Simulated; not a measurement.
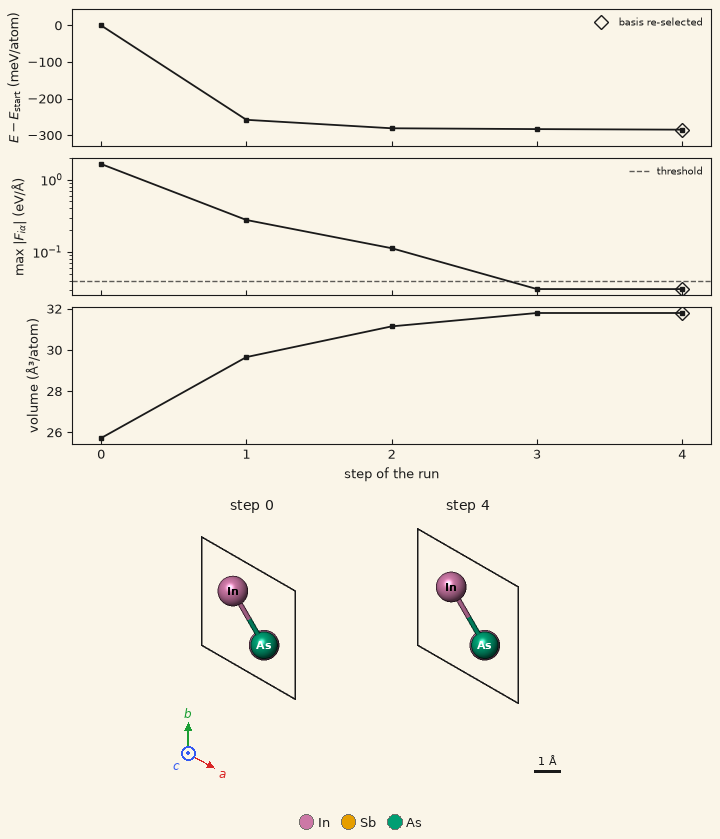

First and last geometry of a relaxation of crystalline In3SbAs2 (a generated structure, set up in P6_3mc) (coarse preliminary run), with the history of the run. The picture is a ball-and-stick view of the cell of the calculation, seen along the c axis.

Level of theory: DFT PBE, scalar-relativistic, plane waves, PAW. Set-up: plane-wave cutoff 420 eV; k-point mesh 6 × 6 × 1; occupations gaussian; smearing width 0.1 eV; no spin polarisation; cell and atoms relaxed; force threshold 0.04 eV/Å; at most 70 steps.

> Did the run converge, and what did it change?

It converged. Over 3 accepted moves (4 points after the start) the energy falls by 285 meV per atom. The largest force component goes from 1.6 to 0.031 eV/Å. Pressure: 16.14 GPa at the start and 0.12 GPa at the end. At 1 point the geometry stayed and the basis and grid were re-selected for the new cell (energy shift of 1.5 meV per atom at most each time). The largest moves relative to the cell, 0.14 Å, are those of In atoms. By element the largest moves are In 0.14 Å, As 0.08 Å, Sb 0.02 Å. The volume changes by +23.6 %, with a = b 4.165 → 4.479 Å (+7.5 %), c 20.546 → 21.964 Å (+6.9 %). Among the contacts that change: In–Sb 2.564 → 2.865 Å, In–Sb 2.554 → 2.804 Å, As–In 2.554 → 2.716 Å, As–In 2.564 → 2.694 Å. Among the angles between lasting bonds that change: In–Sb–In 109.2° → 106.0°, Sb–In–Sb 109.2° → 106.0°, Sb–In–As 109.7° → 112.7°. The space group stays P6_3mc (No. 186).

Run time: the PBE cell relaxation behind this (12 atoms in its input) took 70 s (wall time) on one thread of Intel Xeon 6975P-C (Granite Rapids), with a peak memory of 0.79 GiB. The command was `dft run input.yaml --threads 1 --pin off --max-ram 2560MiB --backend cpu --events-out ev --progress --plain --runs-dir out`. The host was shared, so the time is rough. The program was a development build.
